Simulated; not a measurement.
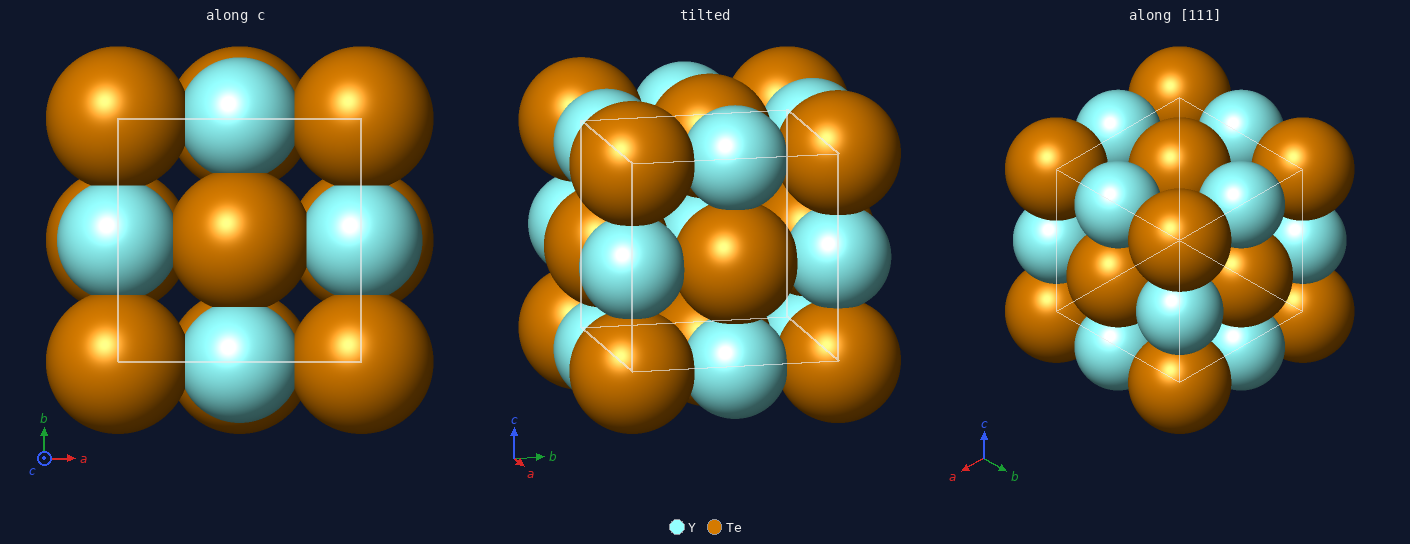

The figure gives a space-filling picture of the atoms, viewed along the c axis, slightly off an axis and along [111]. Atoms at the boundary of the conventional unit cell (the box) are drawn once for each face, edge or corner they touch. Cell: a = 6.168 Å, b = 6.168 Å, c = 6.168 Å, α = 90.00°, β = 90.00°, γ = 90.00°.

Formula: YTe. It belongs to space group Fm-3m (No. 225) and has a face-centred cubic lattice. In terms of structure types, this is rock salt (NaCl type). Content of the cell: 4 Y, 4 Te (Z = 4). Y is coordinated by six Te in an octahedral arrangement at about 3.1 Å. Around each Te lie six Y in an octahedral arrangement at about 3.1 Å.

Its origin is a structure type known for this compound. Earlier steps of the study may have refined or changed the cell and positions. The program was used for an electronic-structure calculation on it.

Timing: the PBE single point behind this (2 atoms in its input) took 7.7 s (wall time) on 2 threads of Arm Neoverse V2, with a peak memory of 0.37 GiB. The host was shared, and the program was a development build.
